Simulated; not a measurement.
Ga (Pm-3n, No. 223): the geometry given to an electronic-structure calculation, possibly off equilibrium; the starting structure was generated, so it need not be a known form of this composition.

```xyz
8
Lattice="5.2629 0.0000 0.0000 0.0000 5.2629 0.0000 0.0000 0.0000 5.2629" Properties=species:S:1:pos:R:3 pbc="T T T"
Ga    0.0000    0.0000    0.0000
Ga    2.6314    2.6314    2.6314
Ga    1.3157    0.0000    2.6314
Ga    3.9471    0.0000    2.6314
Ga    2.6314    1.3157    0.0000
Ga    2.6314    3.9471    0.0000
Ga    0.0000    2.6314    1.3157
Ga    0.0000    2.6314    3.9471
```

> What will a Z-contrast image along [111] show? Simulated incoherent Z contrast: every atom adds Z^1.8 spread by a probe of 0.76 Å full width; channelling and multiple scattering are left out. The probe carries 15 % of its weight in a tail 2.5 times as wide. Shot noise was added.

The columns repeat on a hexagonal net with a repeat of 4.30 Å (plane group p6mm). The brightest columns hold 2 Ga per repeat; in falling brightness follow 1 Ga (about 50 %). Brightness is counted from the darkest point of the image. The shortest distance between visible columns is 1.07 Å in projection (between Ga columns). Along the beam the structure repeats every 9.12 Å (by the cell; the image doesn't show it).

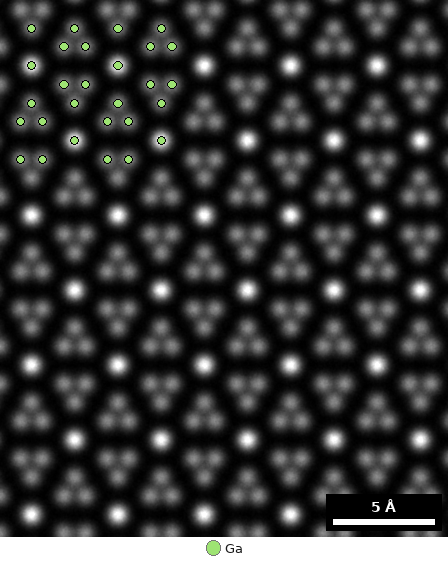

The simulated image, with the columns of the model marked in one corner.

Cost: the calculation behind this (8 atoms in its input) took 4.4 s of wall time on 4 threads of AMD EPYC 7R43 (Zen 3), with a peak memory of 0.61 GiB. The command was `dft run input.yaml --threads 4 --pin off --max-ram 8192MiB --backend cpu --events-out ev --progress --plain --runs-dir out`. The host was shared, and the program was a development build.
